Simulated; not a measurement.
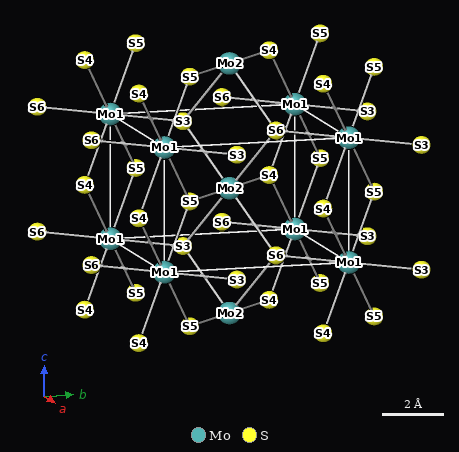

Starting structure of crystalline MoS2 (built on the rutile type). A ball-and-stick model of the cell of the calculation, seen slightly off an axis.

These are results of DFT, PBEsol, plane waves, PAW, not measurements.

The input:
```yaml
crystal:
  lattice:
    - [6.36288982, 0.0, 0.0]
    - [0.0, 6.36288982, 0.0]
    - [0.0, 0.0, 4.1995072812]
  atoms:
    - { symbol: Mo, position: [0.0, 0.0, 0.0] }
    - { symbol: Mo, position: [0.5, 0.5, 0.5] }
    - { symbol: S, position: [0.305, 0.305, 0.0] }
    - { symbol: S, position: [0.195, 0.805, 0.5] }
    - { symbol: S, position: [0.805, 0.195, 0.5] }
    - { symbol: S, position: [0.695, 0.695, 0.0] }
kpoints:
  mp_grid: { grid: [4, 4, 6] }
hamiltonian:
  xc: pbesol
scf:
  occupations: { method: fermi_dirac, width: 0.03 }
relax:
  f_tol: 0.01
  cell: {}
  max_steps: 120
output:
  write_density: true
  write_potential: true
  elf: true
  volumetric_format: npy
```

Command:
```bash
dft run input.yaml --threads 2 --pin off --max-ram 2211MiB --backend cpu --events-out ev --progress --plain --runs-dir out
```

Question: Where does the relaxation end?

Answer: After 6 accepted moves (7 points after the start) the energy has fallen by 1196 meV per atom. The largest force component goes from 0.38 to 0.0015 eV/Å. The pressure goes from −22.41 to 0.01 GPa. At 1 point the geometry stayed and the basis and grid were re-selected for the new cell (energy shift of 0.4 meV per atom at most each time). The largest moves relative to the cell, 0.17 Å, are those of S3, S4, S5 and S6. S6 goes along [1 1 0]. Mo stays in place. The volume changes by −36.9 %, with a = b 6.363 → 5.823 Å (−8.5 %), c 4.200 → 3.166 Å (−24.6 %). Near-neighbour distances that change, for instance: Mo1–S3 2.745 → 2.345 Å, Mo1–S4 2.736 → 2.376 Å. Among the angles between lasting bonds that change: Mo2–S3–Mo2 100.2° → 83.5°, S4–Mo1–S4 100.2° → 83.5°, S4–Mo1–S5 79.8° → 96.5°. The space group stays P4_2/mnm (No. 136). The run took 64 s on 2 threads of Arm Neoverse N1, with other jobs on the host, peak memory 0.47 GiB.

Step by step:

```csv
step,"E − E(0), meV/atom","largest force component, eV/Å","pressure, GPa","volume, Å³/atom",note
0,0.00,0.3797,-22.41,28.337,
1,-462.52,0.2377,-21.13,25.122,
2,-815.87,0.1484,-16.55,22.351,
3,-1038.98,0.5099,-9.36,20.065,
4,-1162.39,0.1690,-2.28,18.428,
5,-1196.27,0.0003,0.23,17.867,
6,-1196.31,0.0014,0.01,17.888,
7,-1195.87,0.0015,0.01,17.888,"same geometry, new basis"
```

The structure at the end:

```
Mo S
1.0
     5.82287    0.00000    0.00000
     0.00000    5.82287    0.00000
     0.00000    0.00000    3.16550
Mo S
2 4
Direct
  0.00000 0.00000 0.00000
  0.50000 0.50000 0.50000
  0.28477 0.28477 0.00000
  0.21523 0.78477 0.50000
  0.78477 0.21523 0.50000
  0.71523 0.71523 0.00000
```

After the run, drawn alike:

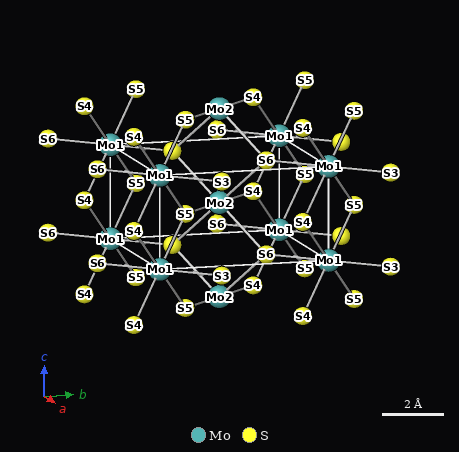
